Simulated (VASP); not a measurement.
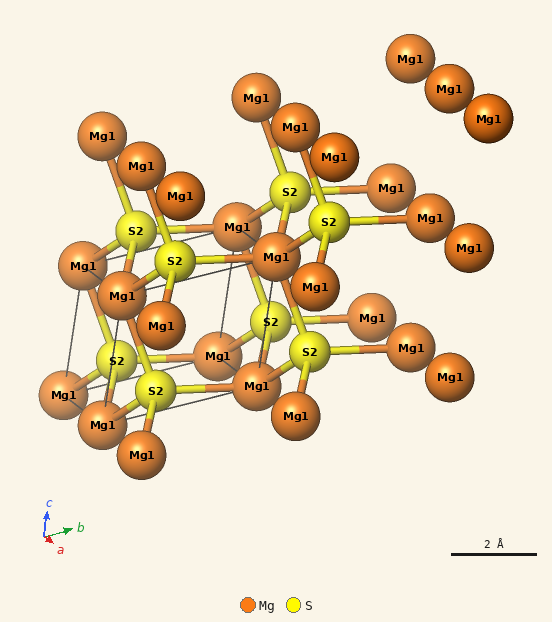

Figure 1. The structure as given in the input (ball-and-stick view of the cell of the calculation, repeated 2 × 2 × 2, seen slightly off an axis; atoms are numbered from 1 in the order of the input). Near neighbours in the crystal (not all of them lie inside the picture): Mg has 4 S at 2.45 Å; S has 4 Mg at 2.45 Å.

MgS: band-structure calculation

MgS (R3m, 2 atoms in the cell), computed with DFT, PBE, plane waves, PAW (VASP 6.6.1).

The structure was built on a prototype by a generator. The geometry comes from this level: r2SCAN (a point of a series of strains). It belongs to a series of runs on one base structure; here: shear_111 strain -0.5%.

## INCAR
```
ENCUT = 520.000000
SIGMA = 0.020000
EDIFF = 1.00e-07
GGA = PE
PREC = Accurate
IBRION = -1
ISIF = 2
ISMEAR = -1
NBANDS = 11
NELM = 120
NSW = 0
LASPH = .TRUE.
LCHARG = .TRUE.
LELF = .TRUE.
LWAVE = .FALSE.
LREAL = .FALSE.
```

## KPOINTS
```
KPOINTS created by Atomic Simulation Environment
0
Gamma
8 8 8
0 0 0
```

## KPOINTS_OPT
```
special points
6
Reciprocal
0.0000000000 0.0000000000 0.0000000000 1
-0.5000000000 -0.5000000000 0.0000000000 1
-0.3750000000 -0.3750000000 0.2500000000 1
-0.3750000000 0.0000000000 0.3750000000 1
0.0000000000 0.0000000000 0.5000000000 1
-0.5000000000 -0.2500000000 0.2500000000 1
```

## POSCAR
```
Mg S
 1.0000000000000000
    -0.0094362561000000    2.8214405849999999    2.8214405849999999
     2.8214405849999999   -0.0094362561000000    2.8214405849999999
     2.8214405849999999    2.8214405849999999   -0.0094362561000000
 Mg  S
   1   1
Cartesian
 -0.0017857469557495 -0.0017857469557495 -0.0017857469557495
  1.4101469754307498  1.4101469754307496  1.4101469754307496
```

Run as:
```bash
mpirun -np 1 vasp_std
```

## OSZICAR
```
N       E                     dE             d eps       ncg     rms          rms(c)
DAV:   1     0.247677159626E+02    0.24768E+02   -0.33719E+03  1446   0.575E+02
DAV:   2    -0.698815026274E+01   -0.31756E+02   -0.30194E+02  1718   0.999E+01
DAV:   3    -0.896860318232E+01   -0.19805E+01   -0.19772E+01  1765   0.270E+01
DAV:   4    -0.898531283556E+01   -0.16710E-01   -0.16708E-01  1709   0.297E+00
DAV:   5    -0.898550979594E+01   -0.19696E-03   -0.19696E-03  1834   0.319E-01    0.405E+00
DAV:   6    -0.849673823795E+01    0.48877E+00   -0.12204E+00  1568   0.411E+00    0.312E+00
DAV:   7    -0.846201270244E+01    0.34726E-01   -0.27010E-01  1703   0.212E+00    0.244E+00
DAV:   8    -0.846960783810E+01   -0.75951E-02   -0.23310E-02  1547   0.922E-01    0.137E+00
DAV:   9    -0.846873814287E+01    0.86970E-03   -0.24021E-03  1590   0.243E-01    0.439E-01
DAV:  10    -0.846894352127E+01   -0.20538E-03   -0.66396E-04  1580   0.121E-01    0.905E-02
DAV:  11    -0.846894871619E+01   -0.51949E-05   -0.54647E-05  1736   0.302E-02    0.545E-02
DAV:  12    -0.846895016143E+01   -0.14452E-05   -0.67847E-06  1628   0.129E-02    0.663E-03
DAV:  13    -0.846895015483E+01    0.66017E-08   -0.30272E-07  1773   0.276E-03
   1 F= -.84689502E+01 E0= -.84689502E+01  d E =-.270393E-11
       N       E                     dE             ncg
DAV:   1     0.924906620253E+03   -0.14125E+04      132
DAV:   2     0.743616518762E+03   -0.18129E+03      177
DAV:   3     0.734597001670E+03   -0.90195E+01      162
DAV:   4     0.734528578801E+03   -0.68423E-01      158
DAV:   5     0.734527778114E+03   -0.80069E-03      197
DAV:   6     0.734527768705E+03   -0.94085E-05      147
DAV:   7     0.734527768501E+03   -0.20480E-06      186
DAV:   8     0.734527768496E+03   -0.47041E-08      137
```

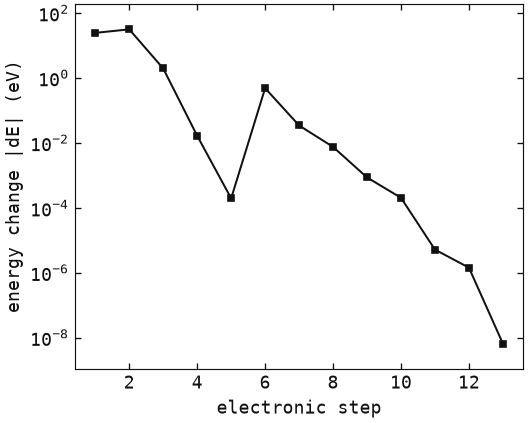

Figure 2. Convergence of the self-consistent field: energy change |dE| against the electronic step. It takes 13 electronic steps. The density is held fixed in the first few steps, and dE rises again when its update begins.

## Parts of OUTCAR
```
k-points           NKPTS =     65   k-points in BZ     NKDIM =     65   number of bands    NBANDS=     11

   NELECT =       8.0000    total number of electrons

   dimension x,y,z NGX =    30 NGY =   30 NGZ =   30
   dimension x,y,z NGXF=    60 NGYF=   60 NGZF=   60

  energy-cutoff  :      520.00
  volume of cell :       45.15
      direct lattice vectors                 reciprocal lattice vectors
    -0.009436256  2.821440585  2.821440585    -0.176327868  0.176919573  0.176919573
     2.821440585 -0.009436256  2.821440585     0.176919573 -0.176327868  0.176919573
     2.821440585  2.821440585 -0.009436256     0.176919573  0.176919573 -0.176327868

 k-points in reciprocal lattice and weights: KPOINTS created by Atomic Simulation Env
   0.00000000  0.00000000  0.00000000       0.002
   0.12500000 -0.00000000 -0.00000000       0.012
   0.25000000 -0.00000000 -0.00000000       0.012
   0.37500000 -0.00000000 -0.00000000       0.012
   0.50000000 -0.00000000 -0.00000000       0.006
   0.12500000  0.12500000 -0.00000000       0.012
   0.25000000  0.12500000 -0.00000000       0.023
   0.37500000  0.12500000 -0.00000000       0.023
   0.50000000  0.12500000 -0.00000000       0.023
  -0.37500000  0.12500000  0.00000000       0.023
  -0.25000000  0.12500000  0.00000000       0.023
  -0.12500000  0.12500000  0.00000000       0.012
   0.25000000  0.25000000 -0.00000000       0.012
   0.37500000  0.25000000 -0.00000000       0.023
   0.50000000  0.25000000 -0.00000000       0.023
  -0.37500000  0.25000000 -0.00000000       0.023
  -0.25000000  0.25000000  0.00000000       0.012
   0.37500000  0.37500000 -0.00000000       0.012
   0.50000000  0.37500000 -0.00000000       0.023
  -0.37500000  0.37500000  0.00000000       0.012
   0.50000000  0.50000000 -0.00000000       0.006
   0.12500000  0.12500000  0.12500000       0.004
   0.25000000  0.12500000  0.12500000       0.012
   0.37500000  0.12500000  0.12500000       0.012
   0.50000000  0.12500000  0.12500000       0.012
  -0.37500000  0.12500000  0.12500000       0.012
  -0.25000000  0.12500000  0.12500000       0.012
  -0.12500000  0.12500000  0.12500000       0.012
   0.25000000  0.25000000  0.12500000       0.012
   0.37500000  0.25000000  0.12500000       0.023
   0.50000000  0.25000000  0.12500000       0.023
  -0.37500000  0.25000000  0.12500000       0.023
  -0.25000000  0.25000000  0.12500000       0.023
  -0.12500000  0.25000000  0.12500000       0.023
   0.37500000  0.37500000  0.12500000       0.012
   0.50000000  0.37500000  0.12500000       0.023
  -0.37500000  0.37500000  0.12500000       0.023
  -0.25000000  0.37500000  0.12500000       0.023
  -0.12500000  0.37500000  0.12500000       0.023
   0.50000000  0.50000000  0.12500000       0.012
  -0.37500000  0.50000000  0.12500000       0.023
  -0.25000000  0.50000000  0.12500000       0.023
  -0.12500000  0.50000000  0.12500000       0.012
  -0.37500000 -0.37500000  0.12500000       0.012
  -0.25000000 -0.37500000  0.12500000       0.023
  -0.25000000 -0.25000000  0.12500000       0.012
   0.25000000  0.25000000  0.25000000       0.004
   0.37500000  0.25000000  0.25000000       0.012
   0.50000000  0.25000000  0.25000000       0.012
  -0.37500000  0.25000000  0.25000000       0.012
  -0.25000000  0.25000000  0.25000000       0.012
   0.37500000  0.37500000  0.25000000       0.012
   0.50000000  0.37500000  0.25000000       0.023
  -0.37500000  0.37500000  0.25000000       0.023
  -0.25000000  0.37500000  0.25000000       0.023
   0.50000000  0.50000000  0.25000000       0.012
  -0.37500000  0.50000000  0.25000000       0.023
  -0.25000000  0.50000000  0.25000000       0.012
  -0.37500000 -0.37500000  0.25000000       0.012
   0.37500000  0.37500000  0.37500000       0.004
   0.50000000  0.37500000  0.37500000       0.012
  -0.37500000  0.37500000  0.37500000       0.012
   0.50000000  0.50000000  0.37500000       0.012
  -0.37500000  0.50000000  0.37500000       0.012
   0.50000000  0.50000000  0.50000000       0.002

 E-fermi :   1.5381

 k-point     1 :       0.0000    0.0000    0.0000
  band No.  band energies     occupation
      1     -10.1893      2.00000
      2       1.0848      2.00000
      3       1.0848      2.00000
      4       1.1139      2.00000
      5       4.5774      0.00000
      6       9.0356      0.00000
      7       9.0356      0.00000
      8       9.1021      0.00000
      9      11.9363      0.00000
     10      11.9363      0.00000
     11      14.8596      0.00000

 k-point     2 :       0.1250   -0.0000   -0.0000
  band No.  band energies     occupation
      1     -10.1015      2.00000
      2       0.4066      2.00000
      3       1.0326      2.00000
      4       1.0570      2.00000
      5       5.2386      0.00000
      6       8.8570      0.00000
      7       9.2140      0.00000
      8       9.2711      0.00000
      9      11.4744      0.00000
     10      11.4888      0.00000
     11      14.2460      0.00000

 k-point     3 :       0.2500   -0.0000   -0.0000
  band No.  band energies     occupation
      1      -9.8740      2.00000
      2      -0.7684      2.00000
      3       0.9146      2.00000
      4       0.9354      2.00000
      5       6.0944      0.00000
      6       8.8981      0.00000
      7       9.2565      0.00000
      8       9.2982      0.00000
      9      11.5141      0.00000
     10      11.5603      0.00000
     11      13.3828      0.00000

 k-point     4 :       0.3750   -0.0000   -0.0000
  band No.  band energies     occupation
      1      -9.6194      2.00000
      2      -1.6984      2.00000
      3       0.8064      2.00000
      4       0.8239      2.00000
      5       6.2676      0.00000
      6       8.9024      0.00000
      7       8.9377      0.00000
      8       9.4755      0.00000
      9      12.8027      0.00000
     10      12.8675      0.00000
     11      13.3829      0.00000

 k-point     5 :       0.5000   -0.0000   -0.0000
  band No.  band energies     occupation
      1      -9.5039      2.00000
      2      -2.0514      2.00000
      3       0.7641      2.00000
      4       0.7803      2.00000
      5       6.2355      0.00000
      6       8.7318      0.00000
      7       8.7674      0.00000
      8       9.7233      0.00000
      9      14.0195      0.00000
     10      14.2450      0.00000
     11      14.3101      0.00000

 [... the levels of 59 k-points are left out ...]

 k-point    65 :       0.5000    0.5000    0.5000
  band No.  band energies     occupation
      1      -9.4935      2.00000
      2      -2.0386      2.00000
      3       0.7506      2.00000
      4       0.7506      2.00000
      5       6.2066      0.00000
      6       8.7125      0.00000
      7       8.7125      0.00000
      8       9.7298      0.00000
      9      14.0215      0.00000
     10      14.3134      0.00000
     11      14.3134      0.00000

  Total        0.3475620      0.3475620      0.3475620      0.0283377      0.0283377      0.0283377
  in kB       12.3346501     12.3346501     12.3346501      1.0056776      1.0056776      1.0056776
  external PRESSURE =      12.3346501 kB  Pullay stress =       0.0000000 kB

 POSITION                                       TOTAL-FORCE (eV/Angst)
 -----------------------------------------------------------------------------------
      5.63166      5.63166      5.63166        -0.000690     -0.000690     -0.000690
      1.41015      1.41015      1.41015         0.000690      0.000690      0.000690
 -----------------------------------------------------------------------------------
    total drift:                               -0.000030     -0.000030     -0.000030

  FREE ENERGIE OF THE ION-ELECTRON SYSTEM (eV)
  ---------------------------------------------------
  free  energy   TOTEN  =        -8.4689501548 eV

  energy  without entropy=       -8.4689501548  energy(sigma->0) =       -8.46895015
```

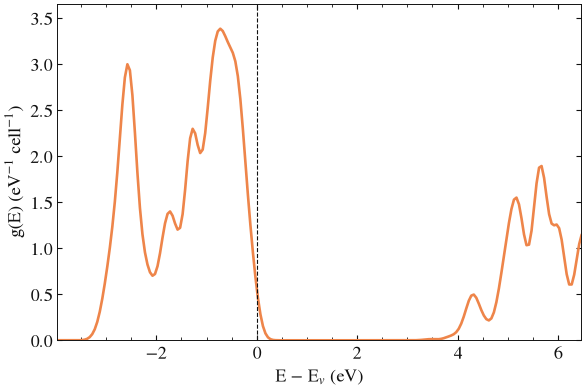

Figure 3. Density of states (the curve is built from the levels of the k mesh with Gaussians 0.3 eV wide, which also blur the band edges), with energies from the valence-band top. There is a gap of 3.46 eV on the k-point mesh. Small ripples come from the finite k-point mesh.

## Results in brief

```csv
quantity,value
outcome,converged
space group (tolerance 0.01 Å),R3m (160)
electrons treated,8
free energy,−8.4690 eV
Fermi energy,1.538 eV
band gap,3.46 eV
pressure,1.23 GPa
largest force (length of the vector),0.001 eV/Å
hardware,"1 CPU thread, shared host"
wall time,25 s
peak memory,0.21 GiB
```

Hardware: one MPI rank of Intel Xeon Platinum 8488C. The machine was shared with other jobs.
